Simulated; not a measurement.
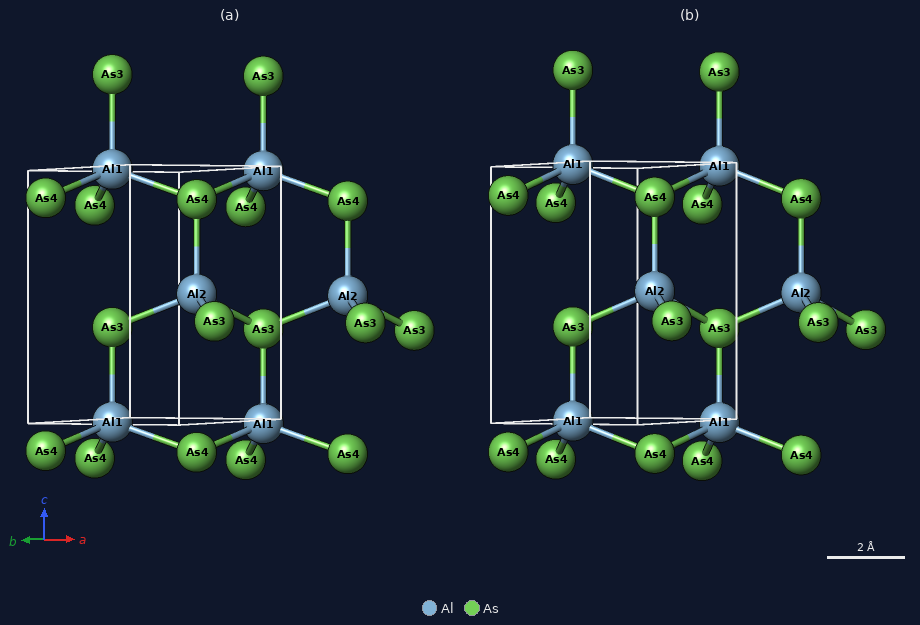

Left: crystalline AlAs (built on the wurtzite type) at its r2SCAN-relaxed geometry. Right: the same structure after one change, at the same scale. The picture is a ball-and-stick view of the cell of the calculation, repeated 2 × 1 × 1 with one cell outlined, seen from a free direction.

Level of theory: DFT, HSE06, plane waves, PAW. Settings: plane-wave cutoff 420 eV; k-point mesh 6 × 6 × 4; occupations fixed; no spin polarisation.

Q: Which change leads from the left to the right?

A: The cell is strained by +1.4 % along c and −3.0 % across it (volume −4.6 %). The atoms and the free axis were relaxed with r2SCAN under that strain, and this is a single point on that geometry.

Q: How do the computed properties respond?

A: Some distances before and after: Al–As 2.459 → 2.412 to 2.455 Å. The space group stays P6_3mc (No. 186). It costs 25.2 meV per atom. Pressure: 0.2 GPa before, 4.0 GPa after. The principal stresses (compression positive) are 0.1 GPa along c and 5.9 GPa across it. The forces stay under 0.01 eV/Å.

Time and hardware: of two timed runs behind this (HSE06 single point; inputs of 4 atoms), the shorter took 43 s of wall time and the longer 50 s, on one NVIDIA H100 GPU, with 2 threads of AMD EPYC 7R13 (Zen 3). The hosts were shared with other jobs. The program was a development build.
